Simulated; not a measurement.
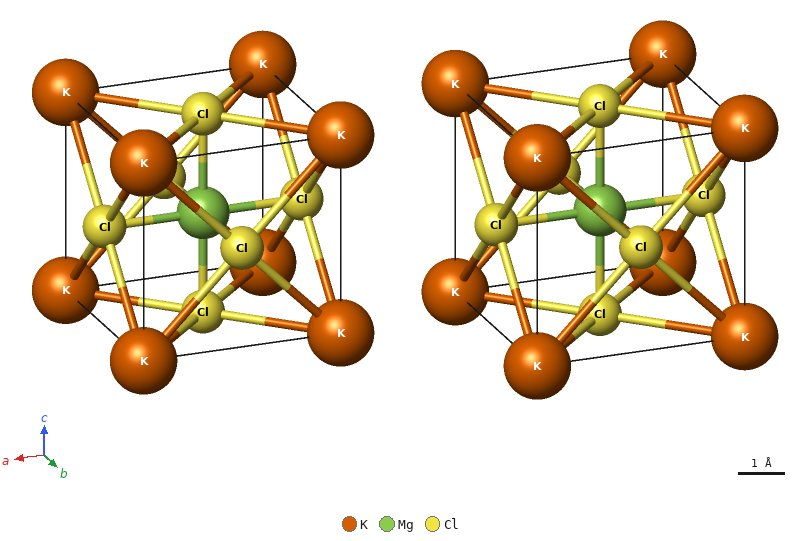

Two geometries of crystalline KMgCl3 (built on the cubic perovskite type), drawn at one scale. One is the start of a relaxation, the other its converged end. A ball-and-stick model of the cell of the calculation, seen from a free direction.

All numbers below come from DFT, PBEsol, plane waves, PAW. Settings: plane-wave cutoff 420 eV; k-point mesh 4 × 4 × 4; occupations fermi dirac; smearing width 0.03 eV; no spin polarisation; cell and atoms relaxed; force threshold 0.01 eV/Å; at most 120 steps.

Which geometry has the lower energy?

Answer. The right one is the relaxed one. The energy falls by 69.0 meV per atom in 4 accepted moves (5 points after the start). All forces vanish by symmetry, so only the cell relaxes. Pressure: 7.43 GPa at the start and 0.02 GPa at the end. The SCF was repeated once at an unchanged geometry on a basis and grid sized afresh for the cell, which shifted the energy by 0.2 meV per atom at most. No atom moves by more than 0.005 Å relative to the cell. Cell: a = b = c 4.699 → 4.943 Å (+5.2 %). Volume +16.4 %. Among the contacts that change: Cl–K 3.322 → 3.495 Å, Cl–Mg 2.349 → 2.472 Å. The space group stays Pm-3m (No. 221).

The PBEsol relaxation behind this (5 atoms in its input) needed 3.9 s of wall time on 2 threads of Intel Xeon Platinum 8488C (Sapphire Rapids), with a peak memory of 0.44 GiB. Launch command: `dft run input.yaml --threads 2 --pin off --max-ram 2211MiB --backend cpu --events-out ev --progress --plain --runs-dir out`. The host was shared, and the program was a development build.
